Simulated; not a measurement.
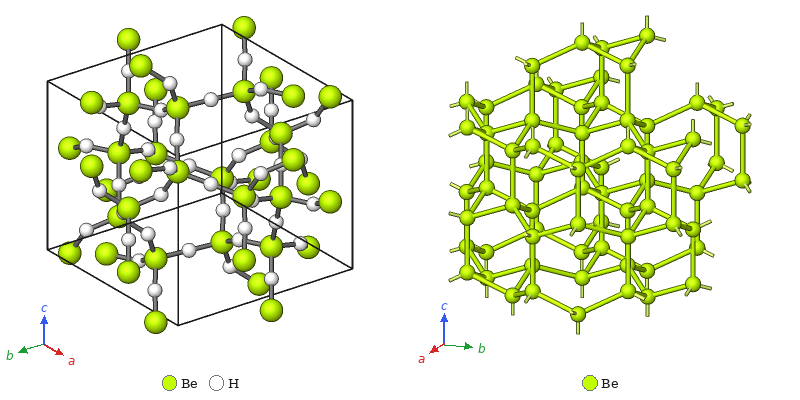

Left: the structure. Right: its underlying net. Nodes are coloured by element. Short stubs are edges that leave the cut-out.

The compound is BeH₂ (space group I4/mcm, No. 140), taken as coordinates from a relaxation with the program, DFT PBE, scalar-relativistic, plane waves, PAW; the starting structure was generated, so it need not be a known form of this composition.

Bonds are taken as Be–H below 1.6 Å; no other contact counts. Simplification: prune 0- and 1-connected atoms, fold 2-connected ones into links.

The result is a uninodal 4-connected, three-periodic net: Be is a 4-connected node. H becomes part of the edges. It is a single net, without interpenetration.

| node | links | point symbol | coordination sequence |
| --- | --- | --- | --- |
| Be | 4 | 4.6^5 | 4 11 22 39 60 |

Run time: the PBE cell relaxation behind this (24 atoms in its input) needed 19 s (wall time) on one thread of Arm Neoverse V2, with a peak memory of 0.5 GiB. The host was shared with other jobs. The program was a development build.
